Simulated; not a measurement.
System: CoO, space group Pm-3m (No. 221) (cell built by us, not taken from a database).

The given structure:
```
CELL_PARAMETERS angstrom
2.61615 0.00000 0.00000
0.00000 2.61615 0.00000
0.00000 0.00000 2.61615
ATOMIC_POSITIONS crystal
Co 0.00000 0.00000 0.00000
O 0.50000 0.50000 0.50000
```

Computed with an electronic-structure code: several magnetic starts of one crystal ranked with cell and atoms relaxed in each order, signs over the magnetic atoms (u up, d down), a propagation vector with a half doubling the cell with reversed moments; plane-wave DFT of a periodic cell. Level: PBE.

- cell charge: 0 e
- exact exchange fraction: 0
- dispersion correction: none
- potentials: PAW default
- wave cutoff: 420 eV
- k mesh: 16x16x16
- occupation rule: Gaussian
- occupation width: 0.1 eV

The k mesh is that of the cell as given; doubled cells use half as many points along the doubled vectors; key: 1 = non-magnetic; 2 = ferromagnetic; 3 = antiferromagnetic doubled q=(0 0 1/2).

Predict the energy above the lowest of each magnetic start.

Among these starts the lowest is no. 3; the next, no. 2, is 65 meV/atom higher.

| magnetic start | energy above the lowest (meV/atom) | largest site moment (μB) | final order |
| --- | --- | --- | --- |
| no. 1 | 335 | 0.000 | non-magnetic |
| no. 2 | 65 | 2.494 | ferromagnetic |
| no. 3 | 0 | 2.302 | antiferromagnetic |

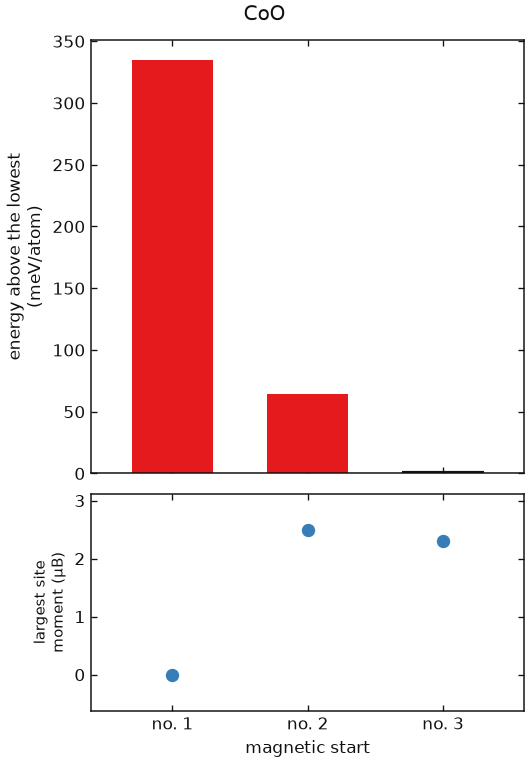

Cost: 3 timed runs behind this (PBE cell relaxation; inputs of 2 to 4 atoms) took 18 to 79 s of wall time each, on one thread of Arm Neoverse V1. Launch command: `dft run input.yaml --threads 1 --pin off --max-ram 2560MiB --backend cpu --events-out ev --progress --plain --runs-dir out`. The hosts were shared, and the program was a development build.
